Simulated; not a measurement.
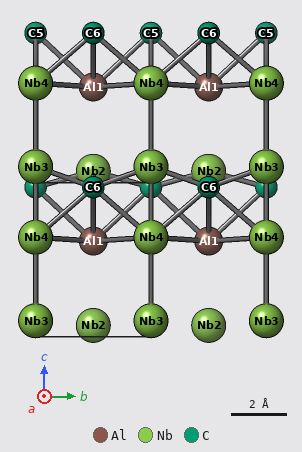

Starting structure of solid Nb₃AlC₂ (a generated structure, set up in P4mm) (coarse preliminary run). A ball-and-stick model of the cell of the calculation, repeated 1 × 2 × 2 with one cell outlined, seen along the a axis.

Level of theory: DFT PBE, scalar-relativistic, plane waves, PAW.

Input file:
```yaml
crystal:
  lattice:
    - [4.26419782, 0.0, 0.0]
    - [0.0, 4.26419782, 0.0]
    - [0.0, 0.0, 5.69583588]
  atoms:
    - { symbol: Al, position: [0.5, 0.5, 0.62031905] }
    - { symbol: Nb, position: [0.5, 0.5, 0.07322532] }
    - { symbol: Nb, position: [0.0, 0.0, 0.10330903] }
    - { symbol: Nb, position: [0.0, 0.0, 0.64513529] }
    - { symbol: C, position: [0.5, 0.0, 0.97014402] }
    - { symbol: C, position: [0.0, 0.5, 0.97014402] }
basis:
  ecutwfc: 420
kpoints:
  mp_grid: { grid: [4, 4, 4] }
hamiltonian:
  xc: pbe
scf:
  occupations: { method: gaussian, width: 0.1 }
  lower_state_search: "off"
output:
  forces: true
  stress: true
  eigenvalues: true
relax:
  adjacent_minimum: "off"
  f_tol: 0.04
  max_steps: 70
  cell: { stress_tol: 0.4 }
```

Command:
```bash
dft run input.yaml --threads 1 --pin off --max-ram 2560MiB --backend cpu --events-out ev --progress --plain --runs-dir out
```

### What does the optimiser find from here?

After 8 accepted moves (10 points after the start) the energy has fallen by 532 meV per atom. Largest force component: 2.2 eV/Å at the start, 0.016 eV/Å at the end. The pressure goes from −12.48 to −0.02 GPa. The line search rejected the trial step at point 6 of the run, counted from 0. The SCF was repeated once at an unchanged geometry on a basis and grid sized afresh for the cell, which shifted the energy by 1.0 meV per atom at most. Nb3 moves most relative to the cell: 0.76 Å along +c. By element the largest moves are Nb 0.76 Å, Al 0.74 Å, C 0.11 Å. Cell: a = b 4.264 → 4.011 Å (−5.9 %), c 5.696 → 5.573 Å (−2.1 %). Volume −13.4 %. Among the contacts that change: Nb2–Nb4 3.878 → 3.131 Å, Nb4–C5 2.824 → 2.275 Å, Al1–Nb2 3.116 → 2.739 Å, Al1–C5 2.918 → 3.270 Å. Bond angles that change, for instance: Nb4–Al1–Nb4 174.6° → 124.0°, C5–Nb3–C5 140.8° → 102.6°, Nb3–C6–Nb3 140.8° → 102.6°. The space group stays P4mm (No. 99).

The structure at the end:

```
Al Nb C
1.0
     4.01115    0.00000    0.00000
     0.00000    4.01115    0.00000
     0.00000    0.00000    5.57343
Al Nb C
1 3 2
Direct
  0.50000 0.50000 0.48741
  0.50000 0.50000 0.99596
  0.00000 0.00000 0.23921
  0.00000 0.00000 0.75814
  0.50000 0.00000 0.95078
  0.00000 0.50000 0.95078
```

After the run, drawn alike:

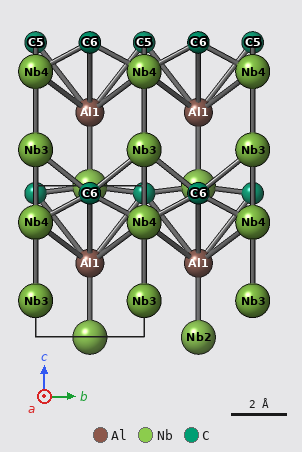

The PBE cell relaxation behind this (6 atoms in its input) took 82 s on one thread of Intel Xeon at 2.7 GHz, with a peak memory of 0.38 GiB. The host was shared, so the time is rough. The program was a development build.
